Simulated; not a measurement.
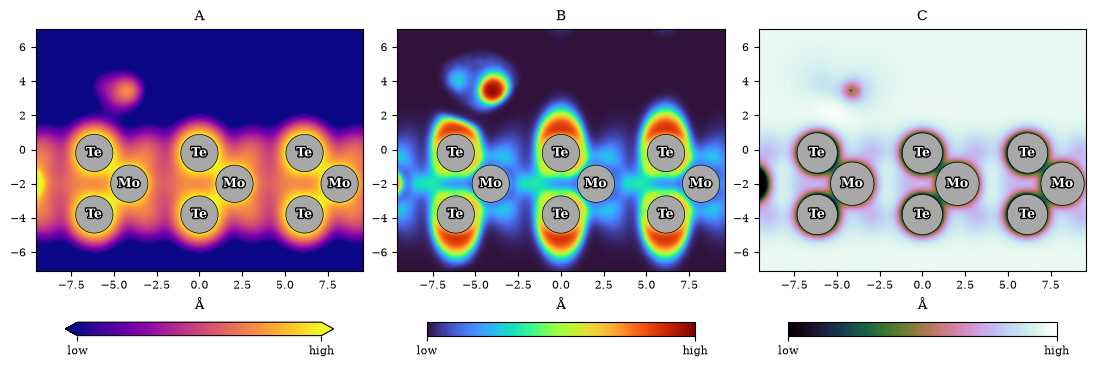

Te₁₈Mo₉H₃N (slab): 3 fields on the (110) plane of the calculation cell, a cut from vacuum to vacuum, with unlabelled colour scales. Grey discs cover the atomic cores.

Computed without spin polarisation.

Computed with an electronic-structure code, DFT PBE, scalar-relativistic, plane waves, PAW.

Match the panels to the quantities (electron localisation function, electrostatic potential energy of an electron and valence pseudo-density).

Panel A: valence pseudo-density. Panel B: electron localisation function. Panel C: electrostatic potential energy of an electron (low next to the atoms, rising into the space between them). From the grid: Te–Mo (2.73 Å): the density is about 0.45 e/Å³ at the midpoint; the ELF is about 0.55 at the midpoint.

The PBE relaxation behind this (31 atoms in its input) needed 71 s on 4 threads of Intel Xeon 6975P-C (Granite Rapids), with a peak memory of 1.5 GiB. The host was shared, so the time is rough. The program was a development build.
